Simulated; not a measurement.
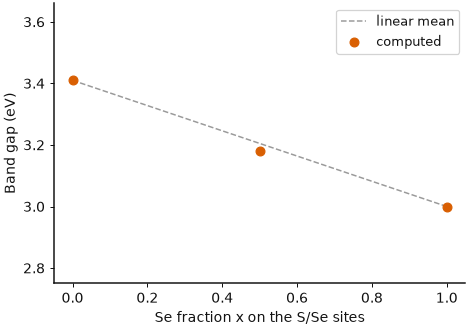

Band gap against composition for ordered alloys between CaS (x = 0) and CaSe (x = 1) on the rocksalt lattice, each cell relaxed with r2SCAN. Gaps are the smallest over the k points computed, and direct or indirect in the zone of each ordered cell. Computed with an electronic-structure code: HSE06, built-in PAW set, no spin polarisation, no spin-orbit coupling.

Q: How large is the bowing?

A: With b = (linear mean − gap)/[x(1 − x)], the cells give 0.1 eV for Ca$_{2}$SeS ([001] layers).

| cell | x | atoms | space group | volume (Å³/atom) | gap (eV) | kind |
| --- | --- | --- | --- | --- | --- | --- |
| CaS | 0.00 | 2 | Fm-3m | 23.10 | 3.41 | indirect |
| Ca$_{2}$SeS | 0.50 | 4 | P4/mmm ([001] layers) | 24.64 | 3.18 | direct |
| CaSe | 1.00 | 2 | Fm-3m | 26.13 | 3.00 | indirect |

The end compounds differ by 4.2 % in lattice parameter (cube root of the volume). Small ordered cells aren't random alloys; their gaps depend on the ordering. The k mesh is thin for exact exchange. The PAW data sets were made with another functional. Ca$_{2}$SeS and CaSe: spin-orbit coupling is left out, which matters for Se. Ca$_{2}$SeS: the cell was built by a generator and needn't be a form met in nature.

Run times: 3 timed runs behind this (HSE06 single point; inputs of 2 to 4 atoms) took 36 to 70 s of wall time each, on 2 threads of Arm Neoverse V1 (where recorded). Some hosts were shared, and the program was a development build.
